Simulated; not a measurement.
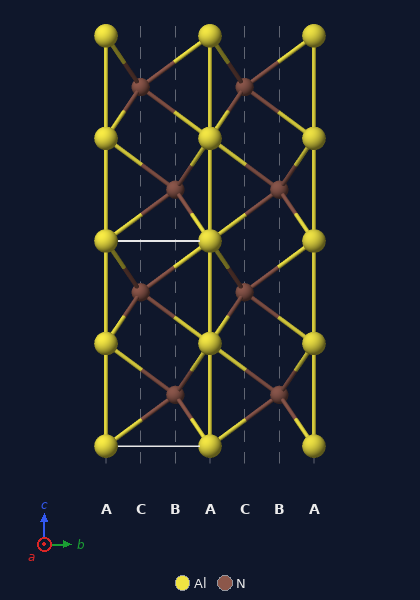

The picture looks along a close-packed row of the hexagonal mesh; c points upwards. The dashed lines mark the three columns A (0, 0), B (1/3, 2/3) and C (2/3, 1/3). The sequence starts with the first layer at or above the cell's origin.

System AlN (space group P6_3/mmc, No. 194); source of the atomic positions: the input geometry of an electronic-structure calculation (not necessarily at equilibrium); the starting structure was generated, so it need not be a known form of this composition.

**Give the sequence of layers in one repeat, with element and column.**

Al(A) – N(B) – Al(A) – N(C) (four layers in 4.84 Å).

**How are the N layers alone stacked?**

N layers alone: BC, the hexagonal close-packed type.

**Which positions between or in the N layers do the other atoms fill?**

Al: two octahedral sites in each hexagonal cell.

The HSE06 single point behind this (4 atoms in its input) took 4.8 s of wall time on 4 threads (processor not recorded). Command: `dft run input.yaml --threads 4 --pin off --max-ram 3686MiB --backend cpu --events-out ev --progress --plain --runs-dir out`. The program was a development build.
